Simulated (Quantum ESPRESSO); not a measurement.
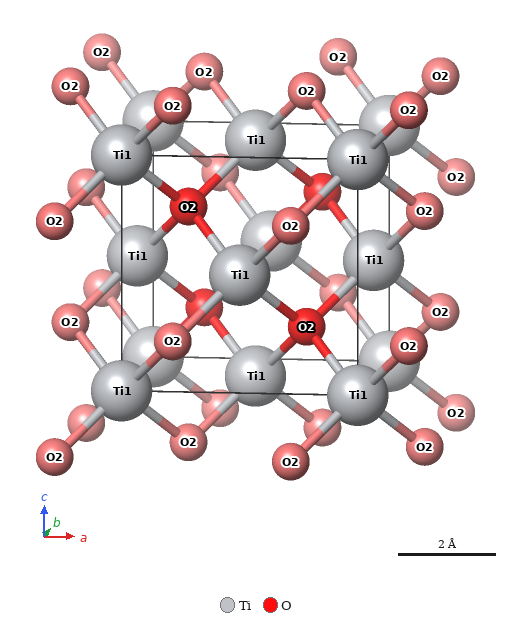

The structure as given in the input (ball-and-stick view of the cell 4 times as large as that of the calculation, set on its symmetry axes, seen at an oblique angle; neighbours outside the cell are drawn fainter; atoms are numbered from 1 in the order of the input). Near neighbours in the crystal (not all of them lie inside the picture): Ti has 4 O at 2.14 Å; O has 4 Ti at 2.14 Å.

# Projected density-of-states run of TiO (part 1 of 3)

- system: TiO (F-43m, 2 atoms in the cell)
- method: Kohn-Sham DFT of a periodic cell, PBEsol, DFT+U, GBRV 1.5 PBEsol, spin-polarised (Quantum ESPRESSO 7.5)

The structure was built on a prototype by a generator; it need not be a known phase.

Input file:
```
&CONTROL
  calculation = 'scf'
  prefix = 'pwscf'
  outdir = './tmp'
  pseudo_dir = './pseudo'
  tprnfor = .true.
  disk_io = 'low'
/
&SYSTEM
  ibrav = 0
  nat = 2
  ntyp = 2
  ecutwfc = 45
  ecutrho = 360
  nbnd = 18
  occupations = 'smearing'
  smearing = 'gaussian'
  degauss = 0.00367493
  nspin = 2
  starting_magnetization(1) = 0.1667
  starting_magnetization(2) = 0
  nosym = .true.
/
&ELECTRONS
  conv_thr = 8d-08
  electron_maxstep = 120
  mixing_beta = 0.3
  mixing_ndim = 12
  startingpot = 'file'
  mixing_fixed_ns = 5
/
ATOMIC_SPECIES
Ti    47.8670 ti_pbesol_v1.4.uspp.F.UPF
O     15.9990 o_pbesol_v1.2.uspp.F.UPF
CELL_PARAMETERS angstrom
   0.0000000000    2.4692916300    2.4692916300
   2.4692916300    0.0000000000    2.4692916300
   2.4692916300    2.4692916300    0.0000000000
ATOMIC_POSITIONS crystal
Ti     0.0000000000    0.0000000000    0.0000000000
O      0.2500000000    0.2500000000    0.2500000000
K_POINTS automatic
3 3 3 0 0 0
HUBBARD {ortho-atomic}
U Ti-3d 8.0
```

File pp_density.in:
```
&INPUTPP
  prefix = 'pwscf'
  outdir = './tmp'
  filplot = 'density.dat'
  plot_num = 0
/
&PLOT
  nfile = 1
  filepp(1) = 'density.dat'
  iflag = 3
  output_format = 6
  fileout = 'density.cube'
/
```

File pp_potential.in:
```
&INPUTPP
  prefix = 'pwscf'
  outdir = './tmp'
  filplot = 'potential.dat'
  plot_num = 11
/
&PLOT
  nfile = 1
  filepp(1) = 'potential.dat'
  iflag = 3
  output_format = 6
  fileout = 'potential.cube'
/
```

File pp_spin.in:
```
&INPUTPP
  prefix = 'pwscf'
  outdir = './tmp'
  filplot = 'spin.dat'
  plot_num = 6
/
&PLOT
  nfile = 1
  filepp(1) = 'spin.dat'
  iflag = 3
  output_format = 6
  fileout = 'spin.cube'
/
```

File nscf.in:
```
&CONTROL
  calculation = 'nscf'
  prefix = 'pwscf'
  outdir = './tmp'
  pseudo_dir = './pseudo'
  disk_io = 'low'
/
&SYSTEM
  ibrav = 0
  nat = 2
  ntyp = 2
  ecutwfc = 45
  ecutrho = 360
  nbnd = 18
  occupations = 'tetrahedra_opt'
  nspin = 2
  starting_magnetization(1) = 0.1667
  starting_magnetization(2) = 0
  nosym = .true.
/
&ELECTRONS
  conv_thr = 1d-08
  electron_maxstep = 120
  mixing_beta = 0.3
  mixing_ndim = 12
  startingpot = 'file'
  mixing_fixed_ns = 5
/
ATOMIC_SPECIES
Ti    47.8670 ti_pbesol_v1.4.uspp.F.UPF
O     15.9990 o_pbesol_v1.2.uspp.F.UPF
CELL_PARAMETERS angstrom
   0.0000000000    2.4692916300    2.4692916300
   2.4692916300    0.0000000000    2.4692916300
   2.4692916300    2.4692916300    0.0000000000
ATOMIC_POSITIONS crystal
Ti     0.0000000000    0.0000000000    0.0000000000
O      0.2500000000    0.2500000000    0.2500000000
K_POINTS automatic
5 5 5 0 0 0
HUBBARD {ortho-atomic}
U Ti-3d 8.0
```

File projwfc.in:
```
&PROJWFC
  prefix = 'pwscf'
  outdir = './tmp'
  filpdos = 'p'
  Emin = -4
  Emax = 21
  DeltaE = 0.05
/
```

File start.in:
```
&CONTROL
  calculation = 'scf'
  prefix = 'pwscf'
  outdir = './tmp'
  pseudo_dir = './pseudo'
  disk_io = 'nowf'
/
&SYSTEM
  ibrav = 0
  nat = 2
  ntyp = 2
  ecutwfc = 45
  ecutrho = 360
  nbnd = 18
  occupations = 'smearing'
  smearing = 'gaussian'
  degauss = 0.00367493
  nspin = 2
  starting_magnetization(1) = 0.1667
  starting_magnetization(2) = 0
  nosym = .true.
/
&ELECTRONS
  conv_thr = 8d-08
  electron_maxstep = 1
  mixing_beta = 0.3
  mixing_ndim = 12
  scf_must_converge = .false.
/
ATOMIC_SPECIES
Ti    47.8670 ti_pbesol_v1.4.uspp.F.UPF
O     15.9990 o_pbesol_v1.2.uspp.F.UPF
CELL_PARAMETERS angstrom
   0.0000000000    2.4692916300    2.4692916300
   2.4692916300    0.0000000000    2.4692916300
   2.4692916300    2.4692916300    0.0000000000
ATOMIC_POSITIONS crystal
Ti     0.0000000000    0.0000000000    0.0000000000
O      0.2500000000    0.2500000000    0.2500000000
K_POINTS automatic
3 3 3 0 0 0
HUBBARD {ortho-atomic}
U Ti-3d 8.0
```

Command:
```bash
OMP_NUM_THREADS=1 pw.x -in start.in > start.out
cp occup.txt tmp/pwscf.save/occup.txt
OMP_NUM_THREADS=1 pw.x -in pw.in > pw.out
OMP_NUM_THREADS=1 pp.x -in pp_density.in > pp_density.out
OMP_NUM_THREADS=1 pp.x -in pp_potential.in > pp_potential.out
OMP_NUM_THREADS=1 pp.x -in pp_spin.in > pp_spin.out
OMP_NUM_THREADS=1 pw.x -in nscf.in > nscf.out
OMP_NUM_THREADS=1 projwfc.x -in projwfc.in > projwfc.out
```

Log:
```
This program is part of the open-source Quantum ESPRESSO suite
     for quantum simulation of materials; please cite
         "P. Giannozzi et al., J. Phys.:Condens. Matter 21 395502 (2009);
         "P. Giannozzi et al., J. Phys.:Condens. Matter 29 465901 (2017);
         "P. Giannozzi et al., J. Chem. Phys. 152 154105 (2020);
          URL
     in publications or presentations arising from this work. More details at

     G-vector sticks info
     --------------------
     sticks:   dense  smooth     PW     G-vecs:    dense   smooth      PW
     Sum        1069     547    163                23409     8363    1411

     Using Slab Decomposition

     bravais-lattice index     =            0
     lattice parameter (alat)  =       6.5991  a.u.
     unit-cell volume          =     203.2094 (a.u.)^3
     number of atoms/cell      =            2
     number of atomic types    =            2
     number of electrons       =        18.00
     number of Kohn-Sham states=           18
     kinetic-energy cutoff     =      45.0000  Ry
     charge density cutoff     =     360.0000  Ry
     scf convergence threshold =      8.0E-08
     mixing beta               =       0.3000
     number of iterations used =           12  plain     mixing
     Exchange-correlation= SLA  PW   PSX  PSC
                           (   1   4  10   8   0   0   0)
     Hubbard projectors: ortho-atomic
     Hubbard parameters of DFT+U (Dudarev formulation) in eV:
     U(Ti-3d) =  8.0000

     Internal variables: lda_plus_u =T, lda_plus_u_kind = 0

     Internal variables: orbital_resolved =F, hub_pot_fix =F, apply_U = F

     celldm(1)=   6.599123  celldm(2)=   0.000000  celldm(3)=   0.000000
     celldm(4)=   0.000000  celldm(5)=   0.000000  celldm(6)=   0.000000

     crystal axes: (cart. coord. in units of alat)
               a(1) = (   0.000000   0.707107   0.707107 )
               a(2) = (   0.707107   0.000000   0.707107 )
               a(3) = (   0.707107   0.707107   0.000000 )

     reciprocal axes: (cart. coord. in units 2 pi/alat)
               b(1) = ( -0.707107  0.707107  0.707107 )
               b(2) = (  0.707107 -0.707107  0.707107 )
               b(3) = (  0.707107  0.707107 -0.707107 )

     PseudoPot. # 1 for Ti read from file:
     ti_pbesol_v1.4.uspp.F.UPF
     Pseudo is Ultrasoft + core correction, Zval = 12.0
     Generated by new atomic code, or converted to UPF format
     Using radial grid of  851 points,  6 beta functions with:
                l(1) =   0
                l(2) =   0
                l(3) =   1
                l(4) =   1
                l(5) =   2
                l(6) =   2
     Q(r) pseudized with  6 coefficients,  rinner =    1.000   1.000   1.000
                                                       1.000   1.000

     PseudoPot. # 2 for O  read from file:
     o_pbesol_v1.2.uspp.F.UPF
     Pseudo is Ultrasoft + core correction, Zval =  6.0
     Generated by new atomic code, or converted to UPF format
     Using radial grid of  737 points,  5 beta functions with:
                l(1) =   0
                l(2) =   0
                l(3) =   1
                l(4) =   1
                l(5) =   2
     Q(r) pseudized with  8 coefficients,  rinner =    0.900   0.900   0.900
                                                       0.900   0.900

     atomic species   valence    mass     pseudopotential
     Ti               12.00    47.86700     Ti( 1.00)
     O                 6.00    15.99900     O ( 1.00)

     Starting magnetic structure
     atomic species   magnetization
     Ti              0.167
     O               0.000

     No symmetry found

   Cartesian axes

     site n.     atom                  positions (alat units)
         1        Ti     tau(   1) = (   0.0000000   0.0000000   0.0000000  )
         2        O      tau(   2) = (   0.3535534   0.3535534   0.3535534  )

     number of k points=    14  Gaussian smearing, width (Ry)=  0.0037
                       cart. coord. in units 2pi/alat
        k(    1) = (   0.0000000   0.0000000   0.0000000), wk =   0.0370370
        k(    2) = (   0.2357023   0.2357023  -0.2357023), wk =   0.0740741
        k(    3) = (   0.2357023  -0.2357023   0.2357023), wk =   0.0740741
        k(    4) = (   0.4714045   0.0000000  -0.0000000), wk =   0.0740741
        k(    5) = (  -0.0000000  -0.4714045   0.4714045), wk =   0.0740741
        k(    6) = (  -0.2357023   0.2357023   0.2357023), wk =   0.0740741
        k(    7) = (   0.0000000   0.4714045  -0.0000000), wk =   0.0740741
        k(    8) = (  -0.4714045  -0.0000000   0.4714045), wk =   0.0740741
        k(    9) = (   0.0000000   0.0000000   0.4714045), wk =   0.0740741
        k(   10) = (   0.2357023   0.2357023   0.2357023), wk =   0.0740741
        k(   11) = (  -0.2357023  -0.2357023   0.7071068), wk =   0.0740741
        k(   12) = (  -0.4714045   0.4714045  -0.0000000), wk =   0.0740741
        k(   13) = (  -0.2357023   0.7071068  -0.2357023), wk =   0.0740741
        k(   14) = (  -0.7071068   0.2357023   0.2357023), wk =   0.0740741

     Dense  grid:    23409 G-vectors     FFT dimensions: (  40,  40,  40)

     Smooth grid:     8363 G-vectors     FFT dimensions: (  30,  30,  30)

     Check: negative core charge=   -0.000012
     Generating pointlists ...
     new r_m :   0.2526 (alat units)  1.6670 (a.u.) for type    1
     new r_m :   0.2526 (alat units)  1.6670 (a.u.) for type    2

     The initial density is read from file :
     ./tmp/pwscf.save/charge-density

     negative rho (up, down):  8.544E-04 1.654E-03
     Number of Hubbard iterations with fixed ns =  5

     STARTING HUBBARD OCCUPATIONS:

     =================== HUBBARD OCCUPATIONS ===================
     ------------------------ ATOM    1 ------------------------
     Tr[ns(  1)] (up, down, total) =   1.00000  1.00000  2.00000
     Atomic magnetic moment for atom   1 =   0.00000
     SPIN  1
     eigenvalues:
       0.000  0.000  0.000  0.000  1.000
     eigenvectors (columns):
       1.000  0.000  0.000  0.000  0.000
       0.000  0.000  0.000  0.000  1.000
       0.000  1.000  0.000  0.000  0.000
       0.000  0.000  1.000  0.000  0.000
       0.000  0.000  0.000  1.000  0.000
     occupation matrix ns (before diag.):
       0.000  0.000  0.000  0.000  0.000
       0.000  1.000  0.000  0.000  0.000
       0.000  0.000  0.000  0.000  0.000
       0.000  0.000  0.000  0.000  0.000
       0.000  0.000  0.000  0.000  0.000
     SPIN  2
     eigenvalues:
       0.000  0.000  0.000  0.000  1.000
     eigenvectors (columns):
       1.000  0.000  0.000  0.000  0.000
       0.000  0.000  0.000  0.000  1.000
       0.000  1.000  0.000  0.000  0.000
       0.000  0.000  1.000  0.000  0.000
       0.000  0.000  0.000  1.000  0.000
     occupation matrix ns (before diag.):
       0.000  0.000  0.000  0.000  0.000
       0.000  1.000  0.000  0.000  0.000
       0.000  0.000  0.000  0.000  0.000
       0.000  0.000  0.000  0.000  0.000
       0.000  0.000  0.000  0.000  0.000

     Number of occupied Hubbard levels =    2.0000

     Atomic wfc used for Hubbard projectors are orthogonalized

     Starting wfcs are   14 randomized atomic wfcs +    4 random wfcs

     Self-consistent Calculation

     iteration #  1     ecut=    45.00 Ry     beta= 0.30
     Davidson diagonalization with overlap
     c_bands:  1 eigenvalues not converged
     ethr =  1.00E-05,  avg # of iterations =  9.2

     =================== HUBBARD OCCUPATIONS ===================
     ------------------------ ATOM    1 ------------------------
     Tr[ns(  1)] (up, down, total) =   4.37042  3.01235  7.38277
     Atomic magnetic moment for atom   1 =   1.35806
     SPIN  1
     eigenvalues:
       0.769  0.769  0.917  0.937  0.978
     eigenvectors (columns):
       0.000 -0.000 -0.866  0.500  0.000
      -0.000 -0.000 -0.000 -0.000 -1.000
      -0.941  0.338 -0.000 -0.000  0.000
      -0.000 -0.000  0.500  0.866 -0.000
       0.338  0.941 -0.000  0.000 -0.000
     occupation matrix ns (before diag.):
       0.922 -0.000  0.000  0.009  0.000
      -0.000  0.978 -0.000  0.000  0.000
       0.000 -0.000  0.769 -0.000  0.000
       0.009  0.000 -0.000  0.932  0.000
       0.000  0.000  0.000  0.000  0.769
     SPIN  2
     eigenvalues:
       0.392  0.419  0.612  0.612  0.977
     eigenvectors (columns):
      -0.500  0.866  0.000 -0.000 -0.000
       0.000 -0.000  0.000 -0.000 -1.000
      -0.000 -0.000  0.450 -0.893  0.000
      -0.866 -0.500  0.000  0.001 -0.000
      -0.000 -0.000 -0.893 -0.450 -0.000
     occupation matrix ns (before diag.):
       0.412  0.000  0.000 -0.012 -0.000
       0.000  0.977 -0.000  0.000  0.000
       0.000 -0.000  0.612 -0.000  0.000
      -0.012  0.000 -0.000  0.399 -0.000
      -0.000  0.000  0.000 -0.000  0.612

     Number of occupied Hubbard levels =    7.3828

     RESET ns to initial values (iter <= mixing_fixed_ns)

     negative rho (up, down):  0.000E+00 9.781E-05

     total energy              =    -140.93098529 Ry
     estimated scf accuracy    <      27.15088984 Ry

     total magnetization       =     1.36 Bohr mag/cell
     absolute magnetization    =     1.39 Bohr mag/cell

     iteration #  2     ecut=    45.00 Ry     beta= 0.30
     Davidson diagonalization with overlap
     ethr =  1.00E-02,  avg # of iterations =  2.1

     RESET ns to initial values (iter <= mixing_fixed_ns)

     negative rho (up, down):  0.000E+00 1.684E-04

     total energy              =    -151.11192661 Ry
     estimated scf accuracy    <       6.03749879 Ry

     total magnetization       =     0.00 Bohr mag/cell
     absolute magnetization    =     0.04 Bohr mag/cell

     iteration #  3     ecut=    45.00 Ry     beta= 0.30
     Davidson diagonalization with overlap
     ethr =  1.00E-02,  avg # of iterations =  1.9

     RESET ns to initial values (iter <= mixing_fixed_ns)

     negative rho (up, down):  5.214E-05 1.994E-04

     total energy              =    -151.07397071 Ry
     estimated scf accuracy    <       1.22305147 Ry

     total magnetization       =     0.13 Bohr mag/cell
     absolute magnetization    =     0.14 Bohr mag/cell

     iteration #  4     ecut=    45.00 Ry     beta= 0.30
     Davidson diagonalization with overlap
     ethr =  6.79E-03,  avg # of iterations =  1.1

     RESET ns to initial values (iter <= mixing_fixed_ns)

     negative rho (up, down):  9.314E-05 1.867E-04

     total energy              =    -151.17008384 Ry
     estimated scf accuracy    <       0.24078616 Ry

     total magnetization       =     0.00 Bohr mag/cell
     absolute magnetization    =     0.05 Bohr mag/cell

     iteration #  5     ecut=    45.00 Ry     beta= 0.30
     Davidson diagonalization with overlap
     ethr =  1.34E-03,  avg # of iterations =  1.0

     RESET ns to initial values (iter <= mixing_fixed_ns)

     negative rho (up, down):  2.142E-04 2.055E-04

     total energy              =    -151.02049371 Ry
     estimated scf accuracy    <       0.31457810 Ry

     total magnetization       =     0.00 Bohr mag/cell
     absolute magnetization    =     0.04 Bohr mag/cell

     iteration #  6     ecut=    45.00 Ry     beta= 0.30
     Davidson diagonalization with overlap
     ethr =  1.34E-03,  avg # of iterations =  2.0

     negative rho (up, down):  2.129E-04 2.060E-04

     total energy              =    -151.08935854 Ry
     estimated scf accuracy    <       0.02296194 Ry

     total magnetization       =    -0.00 Bohr mag/cell
     absolute magnetization    =     0.01 Bohr mag/cell

     iteration #  7     ecut=    45.00 Ry     beta= 0.30
     Davidson diagonalization with overlap
     ethr =  1.28E-04,  avg # of iterations =  1.4

     negative rho (up, down):  2.110E-04 2.058E-04

     total energy              =    -151.08775464 Ry
     estimated scf accuracy    <       0.02149237 Ry

     total magnetization       =     0.00 Bohr mag/cell
     absolute magnetization    =     0.01 Bohr mag/cell

     iteration #  8     ecut=    45.00 Ry     beta= 0.30
     Davidson diagonalization with overlap
     ethr =  1.19E-04,  avg # of iterations =  1.0

     negative rho (up, down):  2.070E-04 2.070E-04

     total energy              =    -151.09733265 Ry
     estimated scf accuracy    <       0.02144305 Ry

     total magnetization       =    -0.00 Bohr mag/cell
     absolute magnetization    =     0.01 Bohr mag/cell

     iteration #  9     ecut=    45.00 Ry     beta= 0.30
     Davidson diagonalization with overlap
     ethr =  1.19E-04,  avg # of iterations =  1.0

     negative rho (up, down):  2.087E-04 2.076E-04

     total energy              =    -151.10113231 Ry
     estimated scf accuracy    <       0.00539383 Ry

     total magnetization       =    -0.00 Bohr mag/cell
     absolute magnetization    =     0.01 Bohr mag/cell

     iteration # 10     ecut=    45.00 Ry     beta= 0.30
     Davidson diagonalization with overlap
     ethr =  3.00E-05,  avg # of iterations =  1.0

     negative rho (up, down):  2.097E-04 2.095E-04

     total energy              =    -151.10153170 Ry
     estimated scf accuracy    <       0.00235268 Ry

     total magnetization       =    -0.00 Bohr mag/cell
     absolute magnetization    =     0.00 Bohr mag/cell

     iteration # 11     ecut=    45.00 Ry     beta= 0.30
     Davidson diagonalization with overlap
     ethr =  1.31E-05,  avg # of iterations =  1.0

     negative rho (up, down):  2.114E-04 2.158E-04

     total energy              =    -151.10170720 Ry
     estimated scf accuracy    <       0.00163798 Ry

     total magnetization       =    -0.00 Bohr mag/cell
     absolute magnetization    =     0.00 Bohr mag/cell

     iteration # 12     ecut=    45.00 Ry     beta= 0.30
     Davidson diagonalization with overlap
     ethr =  9.10E-06,  avg # of iterations =  1.6

     negative rho (up, down):  2.207E-04 2.220E-04

     total energy              =    -151.10155345 Ry
     estimated scf accuracy    <       0.00138068 Ry

     total magnetization       =    -0.00 Bohr mag/cell
     absolute magnetization    =     0.00 Bohr mag/cell

     iteration # 13     ecut=    45.00 Ry     beta= 0.30
     Davidson diagonalization with overlap
     ethr =  7.67E-06,  avg # of iterations =  1.0

     negative rho (up, down):  2.218E-04 2.231E-04

     total energy              =    -151.10167585 Ry
     estimated scf accuracy    <       0.00014713 Ry

     total magnetization       =    -0.00 Bohr mag/cell
     absolute magnetization    =     0.00 Bohr mag/cell

     iteration # 14     ecut=    45.00 Ry     beta= 0.30
     Davidson diagonalization with overlap
     ethr =  8.17E-07,  avg # of iterations =  1.0

     negative rho (up, down):  2.244E-04 2.245E-04

     total energy              =    -151.10173514 Ry
     estimated scf accuracy    <       0.00013527 Ry

     total magnetization       =     0.00 Bohr mag/cell
     absolute magnetization    =     0.00 Bohr mag/cell

     iteration # 15     ecut=    45.00 Ry     beta= 0.30
     Davidson diagonalization with overlap
     ethr =  7.51E-07,  avg # of iterations =  1.0

     negative rho (up, down):  2.241E-04 2.242E-04

     total energy              =    -151.10176775 Ry
     estimated scf accuracy    <       0.00001132 Ry

     total magnetization       =    -0.00 Bohr mag/cell
     absolute magnetization    =     0.00 Bohr mag/cell

     iteration # 16     ecut=    45.00 Ry     beta= 0.30
     Davidson diagonalization with overlap
     ethr =  6.29E-08,  avg # of iterations =  1.0

     negative rho (up, down):  2.244E-04 2.245E-04

     total energy              =    -151.10176114 Ry
     estimated scf accuracy    <       0.00001477 Ry

     total magnetization       =     0.00 Bohr mag/cell
     absolute magnetization    =     0.00 Bohr mag/cell

     iteration # 17     ecut=    45.00 Ry     beta= 0.30
     Davidson diagonalization with overlap
     ethr =  6.29E-08,  avg # of iterations =  2.0
```

Timing: the Quantum ESPRESSO run behind this (2 atoms in its input) needed 38 s (wall time) on one thread of Intel Xeon Platinum 8488C (Sapphire Rapids). The host was shared with other jobs, which can slow a run.
